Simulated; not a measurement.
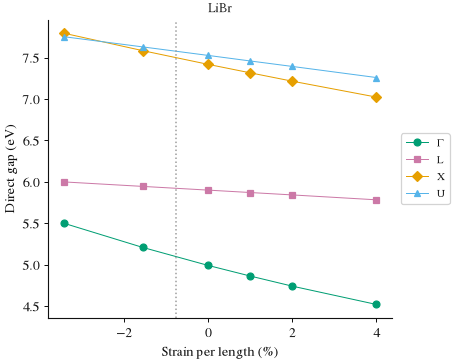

Direct gap at each named k point. The names follow the standardised cell of this lattice; in reduced coordinates of the cell that was run, L is (0.5, 0.5, 0.5), X is (0.5, 0, 0.5) and U is (0.625, 0.25, 0.625). One run is left out (dotted line).

System: rocksalt LiBr, space group Fm-3m (No. 225), 2 atoms in the primitive cell, relaxed with r2SCAN; unstrained, cubic a = 5.479 Å. All lengths are scaled by the strain listed; symmetry fixes the atoms. Points keep the names and reduced coordinates of the unstrained primitive cell. PBE, built-in PAW set, no spin polarisation, no spin-orbit coupling, 8×8×8 k mesh, 420 eV cutoff, Fermi-Dirac smearing of 0.02 eV.

| strain | Γ (eV) | L (eV) | X (eV) | U (eV) |
| --- | --- | --- | --- | --- |
| −3.43 % | 5.50 | 6.00 | 7.79 | 7.75 |
| −1.56 % | 5.21 | 5.95 | 7.58 | 7.63 |
| 0 % | 4.99 | 5.90 | 7.42 | 7.53 |
| +1 % | 4.86 | 5.87 | 7.32 | 7.46 |
| +2 % | 4.74 | 5.84 | 7.21 | 7.39 |
| +4 % | 4.52 | 5.78 | 7.02 | 7.26 |

Q: Fill in the row for −0.76 %.

A: Fits through the other points give 5.10 eV at Γ (a parabola), 5.92 eV at L (a straight line), 7.51 eV at X (a straight line) and 7.58 eV at U (a straight line). The run itself gives 5.09, 5.92, 7.50 and 7.58 eV, within 0.01 eV of the estimates.

Q: How fast do these gaps move with strain?

A: Straight lines through the points have slopes of −131 at Γ, −29 at L, −104 at X and −66 at U (meV for each 1 % of strain). The points bend away from straight lines by up to 0.04 eV, so these are means over the range.

Spin-orbit coupling is left out, which matters for Br. LDA, GGA and most meta-GGA functionals understate gaps.

Cost: 7 timed runs behind this (PBE single point; inputs of 2 atoms) took 0.36 to 4.2 s of wall time each (median 0.58 s), on 2 to 4 threads of Intel Xeon Platinum 8259CL (Skylake/Cascade Lake), where recorded. Some hosts were shared, and the program was a development build.
